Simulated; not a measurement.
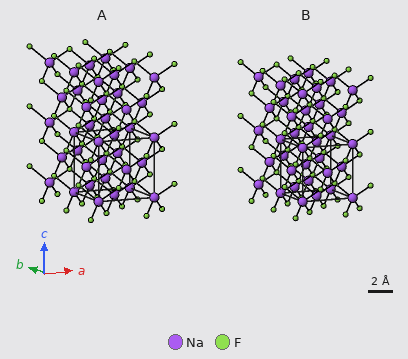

Two geometries of crystalline NaF (built on the BP-216 type type), drawn at one scale. One is the start of a relaxation, the other its converged end. Style: ball-and-stick. Shown: the conventional cell (4 times the calculation's cell), repeated 1 × 2 × 2 with one cell outlined, slightly off an axis. Lengths and directions refer to the drawn axes.

Theory: DFT, PBEsol, plane waves, PAW. Set-up: plane-wave cutoff 420 eV; k-point mesh 8 × 8 × 8; occupations fermi dirac; smearing width 0.03 eV; no spin polarisation; cell and atoms relaxed; force threshold 0.01 eV/Å; at most 120 steps.

**Which one is relaxed?**

Structure A is the relaxed one. The atoms keep their places relative to the cell (all moves are under 0.005 Å). Cell: a = b = c 4.572 → 5.090 Å (+11.3 %). Volume +38.0 %. Among the contacts that change: Na–Na 3.233 → 3.599 Å, F–Na 1.980 → 2.204 Å. The space group stays F-43m (No. 216). The energy falls by 0.484 eV per cell of the calculation in 8 accepted moves (11 points after the start). All forces vanish by symmetry, so only the cell relaxes. The pressure goes from 23.04 to 0.02 GPa. The SCF was repeated 3 times at an unchanged geometry on a basis and grid sized afresh for the cell, which shifted the energy by 76.7 meV per cell of the calculation at most. Cost: 5.4 s on 2 threads of Arm Neoverse V2, with other jobs on the host, peak memory 0.28 GiB.
